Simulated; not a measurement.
GW calculation, with input and output: NaI

NaI (2 atoms in the cell), computed with DFT, LDA, plane waves, PAW, no spin polarisation.

The structure was built on a prototype by a generator. The geometry comes from this level: r2SCAN. It belongs to a series of runs on one base structure; here: G0W0 settings. Figures and captions count atoms from 1; the log counts them from 0 in places.

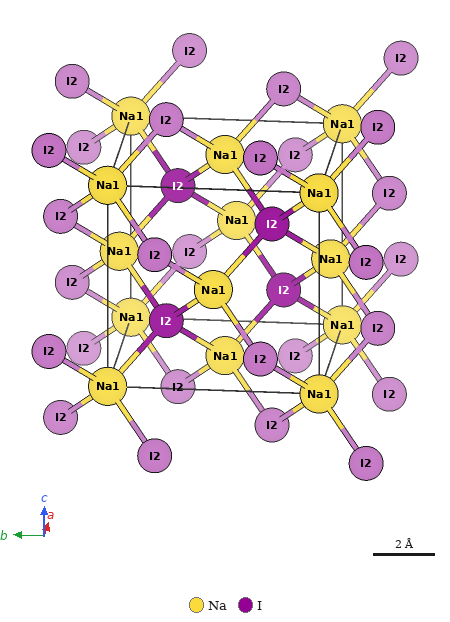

**Figure 1.** The structure (ball-and-stick view of the cell 4 times as large as that of the calculation, set on its symmetry axes, seen at an oblique angle; neighbours outside the cell are drawn fainter; atoms are numbered from 1 in the order of the input).

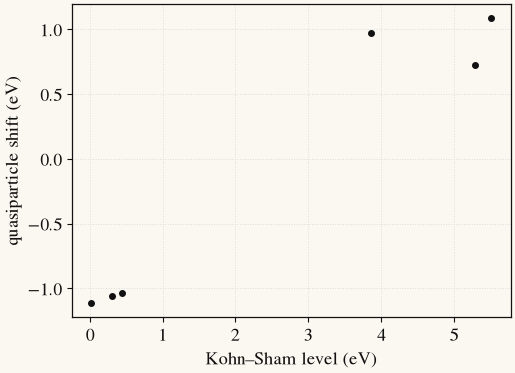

**Figure 2.** Quasiparticle corrections (linearised) against the Kohn–Sham levels, for the bands and k-points computed. On this mesh the gap goes from 3.42 to 5.39 eV.

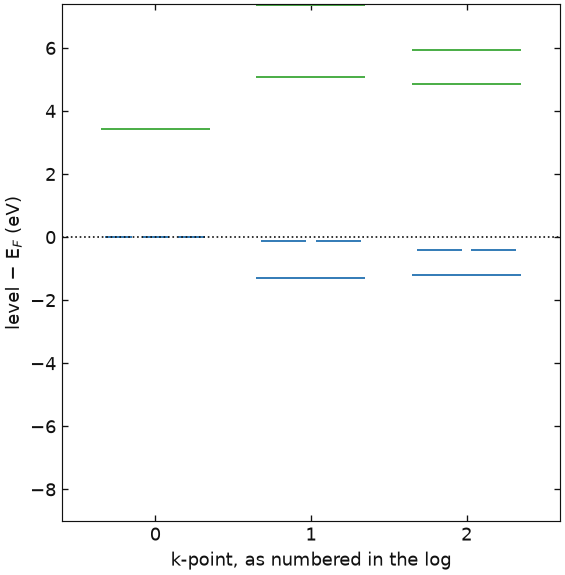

**Figure 3.** Kohn–Sham levels near the Fermi level (dotted) at the few k-points that the log prints; levels within 0.02 eV of each other stand side by side. Among these points the highest filled and lowest empty levels are 3.42 eV apart, which is the gap on the mesh.

These pictures come from the run below.

### Input file
```yaml
crystal:
  lattice:
    - [0.0, 3.5431916648, 3.5431916648]
    - [3.5431916648, 0.0, 3.5431916648]
    - [3.5431916648, 3.5431916648, 0.0]
  atoms:
    - { symbol: Na, position: [0.0, 0.0, 0.0] }
    - { symbol: I, position: [0.25, 0.25, 0.25] }
kpoints:
  mp_grid: { grid: [2, 2, 2] }
hamiltonian:
  xc: lda
scf:
  occupations: { method: fixed }
gw:
  n_empty_bands: 60
  ecut_chi: 80
  qp_bands: [v1, c1]
  qp_kpoints: band_edges
  screening: { model: contour_deformation }
```

Command:
```bash
dft run input.yaml --threads 4 --pin off --max-ram 3686MiB --backend cpu --events-out ev --progress --plain --runs-dir out
```

### Output
```
Engine: dft, x86_64-unknown-linux-gnu
Pseudopotentials: kind: paw
Pseudopotential: Na, paw, valence charge 9, recommended cutoff 420 eV (normal), Na.paw
Pseudopotential: I, paw, valence charge 17, recommended cutoff 420 eV (normal), I.paw
Functional definition: SPW92
  exchange = slater_x
  correlation = pw_c
Crystal: 2 atoms, lattice volume = 88.964 Å³
Basis set: ecut = 420 eV, 1807 PW (Γ)
Bands: 17, of which v1, the nominal top of the filled ones, is band 13 counted from 1 (12 counted from 0)
Symmetry: 24 space group operations
Space group: F-43m (ITA 216), of the structure as read, at distance tolerance 4.5e-5 Å
k-points: 3 of 8
Non-local potential: Na, projectors of the file, l = 0: 3, l = 1: 2, l = 2: 1
Non-local potential: I, projectors of the file, l = 0: 2, l = 1: 2, l = 2: 2, l = 3: 2
PAW form: soft (Blöchl's): semilocal exchange-correlation on the pseudo side does not see the compensation charge
PAW frozen core: Na, regenerated for the run's functional, and the local potential with it (the file was generated under x = pbe(κ = 0.804, μ = 0.2195149727645171), c = pbe(β = 0.06672455060314922))
PAW frozen core: I, regenerated for the run's functional, and the local potential with it (the file was generated under x = pbe(κ = 0.804, μ = 0.2195149727645171), c = pbe(β = 0.06672455060314922))
PAW one-centre angular grid: Na, 110 points (default); XC on 64 Gauss nodes
PAW one-centre angular grid: I, 590 points (default); XC on 64 Gauss nodes
Initial density: superposition of atomic densities (neutral atoms: chi_scale 0, normalization atom), corrected by the library's trained network
Initial wavefunctions: pseudopotential atomic-orbital guess
Functional: x = slater, c = lda
SCF iter   1: F=—  HF=-8824.577251 eV  |F-HF|=—  |Δ(HF+E_count)|=         —  Δρ=4.76e-3  dr2=1.47e-2  ethr=1.77e-3  ⟨swp⟩=5.0  Hψ=228  notcnv=0  defer=6
preconditioner: auto → none  [insulator: Δε(μ)=3.483 eV  Ē_g=10.054 eV  n_scr=14 (ndim 8)  ℏωp=11.1 eV  f_vac=0.305  ε∞_Penn≈2.2]
SCF iter   2: F=—  HF=-8824.568618 eV  |F-HF|=—  |Δ(HF+E_count)|=   8.63e-3  Δρ=1.42e-3  dr2=7.51e-4  ethr=5.65e-5  ⟨swp⟩=3.0  Hψ=128  notcnv=0  defer=4
SCF iter   3: F=—  HF=-8824.568184 eV  |F-HF|=—  |Δ(HF+E_count)|=   4.33e-4  Δρ=5.44e-4  dr2=1.07e-4  ethr=2.89e-6  ⟨swp⟩=2.0  Hψ=95  notcnv=0  defer=4
SCF iter   4: F=—  HF=-8824.568170 eV  |F-HF|=—  |Δ(HF+E_count)|=   1.42e-5  Δρ=9.17e-5  dr2=3.47e-6  ethr=4.12e-7  ⟨swp⟩=2.3  Hψ=91  notcnv=0  defer=2
iter 5 did not close the SCF: its close was put off for the readings that it lacked (scf_convergence_deferred on its scf_iter line)
SCF iter   5: F=-8824.568171 eV  HF=-8824.568171 eV  |F-HF|=2.69e-8  |Δ(HF+E_count)|=   8.66e-7  Δρ=1.28e-5  dr2=7.75e-8  ethr=1.34e-8  ⟨swp⟩=1.3  Hψ=52  notcnv=0  defer=2
SCF iter   6: F=-8824.568171 eV  HF=-8824.568171 eV  |F-HF|=1.64e-11  |Δ(HF+E_count)|=   3.62e-8  Δρ=1.06e-6  dr2=9.05e-10  ethr=2.98e-10  ⟨swp⟩=4.3  Hψ=193  notcnv=0
SCF 1 converged in 6 iterations: F = -8824.568171 eV  dr2 = 9.05e-10
  greatest PAW one-centre occupation: 1.000 electrons in one spin orbital (limit 2), on the I atom at site 1 (counted from 0), in its partial waves of l = 2
NSCF: frozen V_eff on 3 k-points
G₀W₀ screening: q 1/3
G₀W₀ screening: q 2/3
G₀W₀ screening: q 3/3
G₀W₀ self-energy: k 1/3
G₀W₀ self-energy: k 2/3
G₀W₀ self-energy: k 3/3
NSCF: frozen V_eff on 1 k-points
NSCF: frozen V_eff on 1 k-points
SCF converged after 6 iterations
Free energy (F): -8824.568171 eV
Harris-Foulkes:  -8824.568171 eV  (|F-HF|=1.64e-11)
Internal energy: -8824.568171 eV  (E = F + TS)
E sigma→0 (E₀):  -8824.568171 eV
Fermi energy:    0.444172 eV
--- Per-component energies (eV) ---
  E_band       = -670.578130
  E_kinetic    = 311.067340
  E_local      = -3875.640241  (includes V_loc(G=0)·N_el)
  E_nonlocal   = 31.861175
  E_hartree    = 1751.252098
  E_xc         = -165.276191
  E_vxc        = -178.123648  (∫ρ·V_xc dr)
  E_paw        = -4905.878775  (= ΣΔE_a)
  E_vpaw       = -462.248183  (= ΣTr[D̂ρ^β])
  E_aug_tail   = 0.000049  (compensation charges beyond the density's cutoff)
  E_ewald      = -1972.875731
  E_core_change = 0.922105  (= ΣΔE_core)
  E_smearing   = -0.000000  (= −TS)
  E_closure    = 0.000000  (closes the sum)
  Σ components = -8824.568171   (vs F -8824.568171, Δ=0.00e0)
--- Band table (eV) ---
  k-point 0: bands = ["-49.2855", "-42.0949", "-42.0949", "-42.0949", "-42.0925", "-42.0925", "-21.7892", "-21.7892", "-21.7892", "-10.0716", "0.4442", "0.4442", "0.4442", "3.8650", "8.1198", "8.1198", "8.1198"]
  k-point 1: bands = ["-49.2854", "-42.0948", "-42.0948", "-42.0948", "-42.0925", "-42.0925", "-21.7919", "-21.7895", "-21.7895", "-9.9403", "-0.8554", "0.3042", "0.3042", "5.5189", "7.7977", "7.8776", "7.8776"]
  k-point 2: bands = ["-49.2854", "-42.0948", "-42.0948", "-42.0948", "-42.0925", "-42.0925", "-21.7921", "-21.7900", "-21.7900", "-9.8978", "-0.7549", "0.0233", "0.0233", "5.2889", "6.3640", "9.1358", "10.5194"]
--- G₀W₀: contour deformation, 6 samples at zero and on the imaginary axis and 1 off it, 8 q-points, 60 empty bands' worth ---
  eigenvalues of the whole cell's RPA ε∞ on this k-mesh (on a slab, of 1 + 4πα/V) = 3.3621, 3.3621, 3.3621; static W/v taken at q = 0 is 0.297431
  bands read: the sum over 73 bands ends inside a degenerate multiplet in 1 slot, whose members it reads at an even weight; the widest, k=2: bands 73 to 74 (counted from 1) at 1/2 each
  gw.qp_kpoints: band_edges: 3 of 3 stored k-points solved, in 1 pass; an edge of the gap read off the rows below is read off those points alone
    ik  band        ε_KS         Σx   Σc(E_QP)       V_xc       Z   E_QP_lin       E_QP  E_QP is
     0    13      0.4442   -17.5159     2.2335   -14.2689  0.7769    -0.5917    -0.5693  root
     0    14      3.8650    -3.5399    -3.0970    -7.5931  0.8137     4.8398     4.8212  root
     1    13      0.3042   -17.3489     2.2367   -14.0750  0.7765    -0.7567    -0.7329  root
     1    14      5.5189    -3.5660    -3.1819    -7.8091  0.8099     6.6041     6.5800  root
     2    13      0.0233   -16.8951     2.2365   -13.5713  0.7759    -1.0906    -1.0640  root
     2    14      5.2889    -2.4314    -2.9539    -6.0987  0.8130     6.0125     6.0022  root
```

### Key numbers

```tsv
quantity	value
outcome	converged
space group (tolerance 0.01 Å)	F-43m (216)
electrons treated	26
free energy	−8824.5682 eV
Fermi energy	0.444 eV
gap on the k-point mesh	3.42 eV
quasiparticle gap on the mesh	5.39 eV
hardware	4 threads of an x86-64 CPU, shared host
wall time	2.7 s (CPU time 5.9 s)
peak memory	0.34 GiB
```

Settings noted for this run: G0W0 settings. The GW levels are not extrapolated in basis or mesh. The k-point mesh may be coarse for a cell of this size, so the results may not be converged.
